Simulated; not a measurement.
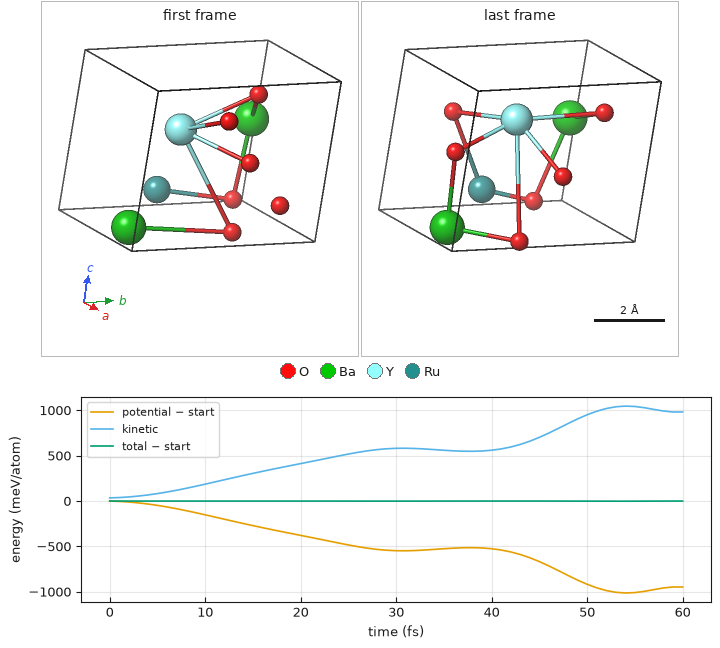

Molecular dynamics of an amorphous cell of composition Ba2YRuO6 (10 atoms in the cell), 60 fs long. A ball-and-stick model of the simulation cell, seen slightly off an axis. Bonds to atoms that aren't drawn are left out.

These are results of an electronic-structure code, DFT, PAW plane waves, PBE, not measurements. Set-up: plane-wave cutoff 420 eV; k-point mesh 3 × 3 × 3; Gaussian smearing 0.1 eV; constant energy (NVE); velocities drawn for 300 K; time step 1 fs.

Input file:
```yaml
crystal:
  lattice:
    - [5.210111, 0.160548, 1.126967]
    - [0.298871, 5.522779, -0.089739]
    - [0.791007, 0.045581, 5.461304]
  atoms:
    - { symbol: O, position: [0.327396, 0.800311, 0.099161] }
    - { symbol: O, position: [0.949316, 0.434672, 0.768844] }
    - { symbol: O, position: [0.987969, 0.774549, 0.233035] }
    - { symbol: O, position: [0.918672, 0.601284, 0.490563] }
    - { symbol: O, position: [0.800852, 0.618395, 0.027604] }
    - { symbol: O, position: [0.584925, 0.73357, 0.826008] }
    - { symbol: Ba, position: [0.247509, 0.865032, 0.578634] }
    - { symbol: Ba, position: [0.710298, 0.08285, 0.066105] }
    - { symbol: "Y", position: [0.551291, 0.351292, 0.620681] }
    - { symbol: Ru, position: [0.209071, 0.425167, 0.152549] }
kpoints:
  mp_grid: { grid: [3, 3, 3] }
magnetization:
  spin_polarized: false
scf:
  occupations: { method: gaussian, width: 0.1 }
hamiltonian:
  pseudopotentials: { kind: paw }
  xc: pbe
basis:
  ecutwfc: 420
md:
  timestep: 1.0
  n_steps: 60
  ensemble: nve
  temperature: 300.0
  initial_velocities: maxwell_boltzmann
  seed: 450089
```

Run as
```bash
dft run input.yaml --threads 2 --pin off --max-ram 2560MiB --backend cpu --events-out ev --progress --plain --runs-dir out
```

> Is this trajectory numerically sound?

The total energy stays between −1.2 and 0.3 meV per atom of its start. A straight-line fit has a slope that amounts to −0.39 meV per atom over 60 fs (under 0.1 % of the mean kinetic energy), and the ripple about it is 0.1 % of the kinetic energy's fluctuation. With a drift under 2 % and a ripple under 7 %, the integration is accurate. The mean temperature in the second half is 6587 K (standard deviation 1712 K). It is well above the start because potential energy is released as heat. The potential energy is still drifting at the end, so the run hasn't reached equilibrium. The potential energy in the second half lies on average 732 meV per atom below the first frame.

Limits of the set-up: the cell has an odd number of electrons but was run without spin polarisation; the k-point mesh is coarse for a cell with partly filled bands; the periodic images lie only 5.3 Å apart, so the values are limited by the cell's size.

The run took 3.7 min on 2 threads of Intel(R) Xeon(R) Platinum 8375C CPU @ 2.90GHz (Ice Lake), with other jobs on the host, peak memory 0.57 GiB.
